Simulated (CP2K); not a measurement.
## A series of single points on Si

System: Si (Pm-3m, 1 atom in the cell).
Method: Kohn-Sham DFT of a periodic cell, PBEsol, GTH-PBE with UZH-TZVP basis, no spin polarisation (CP2K 2026.2).

The 6 runs differ only in the geometry, by an even scaling of the cell at fixed fractional positions. The structure was built on a prototype by a generator; it need not be a known phase.

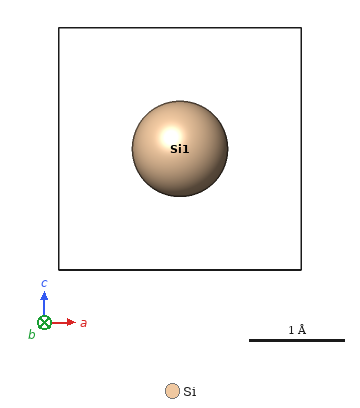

Figure 1. The structure of run 4 (ball-and-stick view of the cell of the calculation, along the b axis; atoms are numbered from 1 in the order of the input). An atom can appear more than once, as a periodic image.

## Input of run 4
```
&GLOBAL
  PROJECT si_eos
  RUN_TYPE ENERGY_FORCE
  PRINT_LEVEL LOW
&END GLOBAL
&FORCE_EVAL
  METHOD QS
  STRESS_TENSOR ANALYTICAL
  &DFT
    BASIS_SET_FILE_NAME BASIS_MOLOPT_UZH
    POTENTIAL_FILE_NAME POTENTIAL_UZH
    WFN_RESTART_FILE_NAME previous-RESTART.kp
    &MGRID
      CUTOFF 450
      REL_CUTOFF 60
      NGRIDS 5
    &END MGRID
    &QS
      METHOD GPW
      EPS_DEFAULT 1.0E-9
    &END QS
    &KPOINTS
      SCHEME MONKHORST-PACK 10 10 10
      GAMMA_CENTERED T
      SYMMETRY T
      SYMMETRY_BACKEND SPGLIB
    &END KPOINTS
    &SCF
      SCF_GUESS RESTART
      EPS_SCF 1.0E-6
      MAX_SCF 100
      ADDED_MOS 8
      CHOLESKY OFF
      EPS_EIGVAL 1.0E-7
      &DIAGONALIZATION ON
        ALGORITHM STANDARD
      &END DIAGONALIZATION
      &MIXING ON
        METHOD BROYDEN_MIXING
        ALPHA 0.4
        BETA 1.5
        NBUFFER 8
      &END MIXING
      &SMEAR ON
        METHOD FERMI_DIRAC
        ELECTRONIC_TEMPERATURE [K] 116.045
      &END SMEAR
    &END SCF
    &XC
      &XC_FUNCTIONAL
        &GGA_X_PBE_SOL
        &END GGA_X_PBE_SOL
        &GGA_C_PBE_SOL
        &END GGA_C_PBE_SOL
      &END XC_FUNCTIONAL
    &END XC
    &PRINT
      &KPOINTS ON
      &END KPOINTS
      &MULLIKEN ON
      &END MULLIKEN
      &MO ON
        ENERGIES T
        OCCUPATION_NUMBERS T
        &EACH
          QS_SCF 0
        &END EACH
        ADD_LAST NUMERIC
      &END MO
    &END PRINT
  &END DFT
  &SUBSYS
    &CELL
      ABC 2.5488794291 2.5488794291 2.5488794291
      ALPHA_BETA_GAMMA 90.0000000000 90.0000000000 90.0000000000
      PERIODIC XYZ
    &END CELL
    &COORD
      Si  1.2744397145 1.2744397145 1.2744397145
    &END COORD
    &KIND Si
      BASIS_SET TZVP-MOLOPT-PBE-GTH-q4
      POTENTIAL GTH-PBE-q4
    &END KIND
    &PRINT
      &ATOMIC_COORDINATES ON
      &END ATOMIC_COORDINATES
      &CELL ON
      &END CELL
    &END PRINT
  &END SUBSYS
  &PRINT
    &FORCES ON
    &END FORCES
    &STRESS_TENSOR ON
    &END STRESS_TENSOR
  &END PRINT
&END FORCE_EVAL
```

Command:
```bash
OMP_NUM_THREADS=1 cp2k.psmp -i si_eos.inp -o si_eos.out
```

Lattice vectors (Å) and fractional positions of run 4:
```
   2.548879    0.000000    0.000000
   0.000000    2.548879    0.000000
   0.000000    0.000000    2.548879
Si  0.500000  0.500000  0.500000
```

Run 5 differs from it as follows:
```diff
-      ABC 2.5488794291 2.5488794291 2.5488794291
+      ABC 2.5654310580 2.5654310580 2.5654310580
-      Si  1.2744397145 1.2744397145 1.2744397145
+      Si  1.2827155290 1.2827155290 1.2827155290
```

## Results, with one run withheld

| run | volume per atom (Å³) | free energy per atom, from the lowest run given (meV) | pressure (GPa) |
| --- | --- | --- | --- |
| 1 | 15.261 | 14.48 | 6.22 |
| 2 | 15.585 | 4.67 | 3.54 |
| 3 | 15.910 | 0.00 | 1.10 |
| 4 | 16.560 | 4.28 | −3.07 |
| 5 | 16.884 | ? | ? |
| 6 | 17.209 | 23.72 | −6.42 |

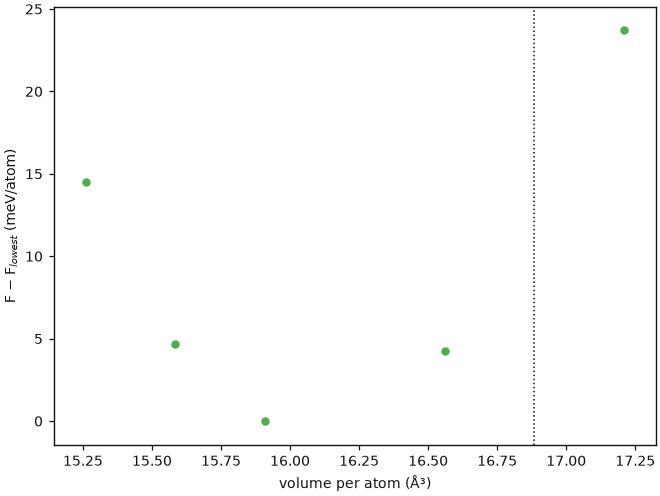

Figure 2. Free energy per atom of the runs given; the dotted line marks run 5.

Fit the runs given and predict run 5.

A cubic polynomial in V^(−2/3) (the Birch–Murnaghan form), fitted to the 5 runs given, misses them by at most 0.01 meV per atom. With x = V^(−2/3) − 0.15697 Å⁻², it reads F = −0.53076 − 68.142 x + 4.9529e+05 x² + 3.3727e+05 x³ (meV per atom). At run 5 it gives 12.28 meV per atom, and the run itself gives 12.31. The slope of the fit gives a pressure −dF/dV of −4.83 GPa there, and the run prints −4.84 GPa. The fit has its minimum at 16.069 Å³ per atom, where V d²F/dV² gives 108 GPa: the bulk modulus at this level, since symmetry fixes the shape and the positions.

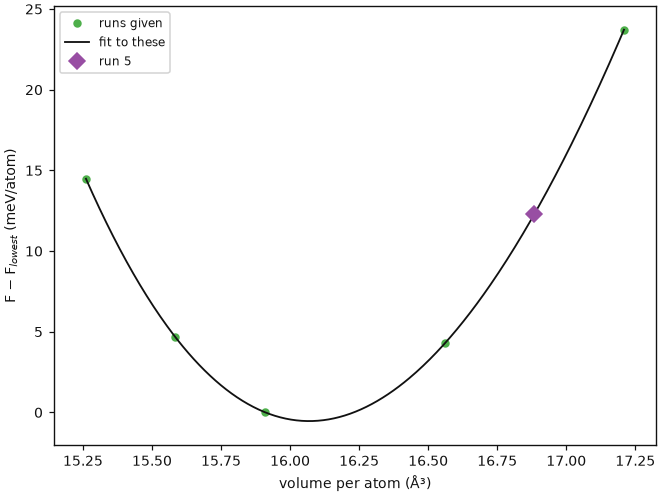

Figure 3. The fit and the withheld run.

## Some lines of the output (run 5)
```
[...]
 MO| E(Fermi):            0.262526 a.u.          7.143704 eV
 MO| Band gap:            0.039338 a.u.          1.070441 eV
 MO| Band gap:            0.045864 a.u.          1.248029 eV
 MO| Band gap:            0.046387 a.u.          1.262258 eV
 MO| Band gap:            0.046275 a.u.          1.259210 eV
 MO| Band gap:            0.058479 a.u.          1.591285 eV
 MO| Band gap:            0.108607 a.u.          2.955334 eV
 MO| Band gap:            0.142816 a.u.          3.886219 eV
 MO| Band gap:            0.149302 a.u.          4.062701 eV
 MO| Band gap:            0.150492 a.u.          4.095104 eV
 MO| Band gap:            0.085820 a.u.          2.335277 eV
 MO| Band gap:            0.249195 a.u.          6.780947 eV
 MO| Band gap:            0.284611 a.u.          7.744647 eV
 MO| Band gap:            0.289723 a.u.          7.883766 eV
```

Run times: 6 timed runs behind this (PBEsol single point) took 12 to 14 s of wall time each (median 13 s), on one thread of Arm Neoverse V2. The hosts were shared, so the times are rough.
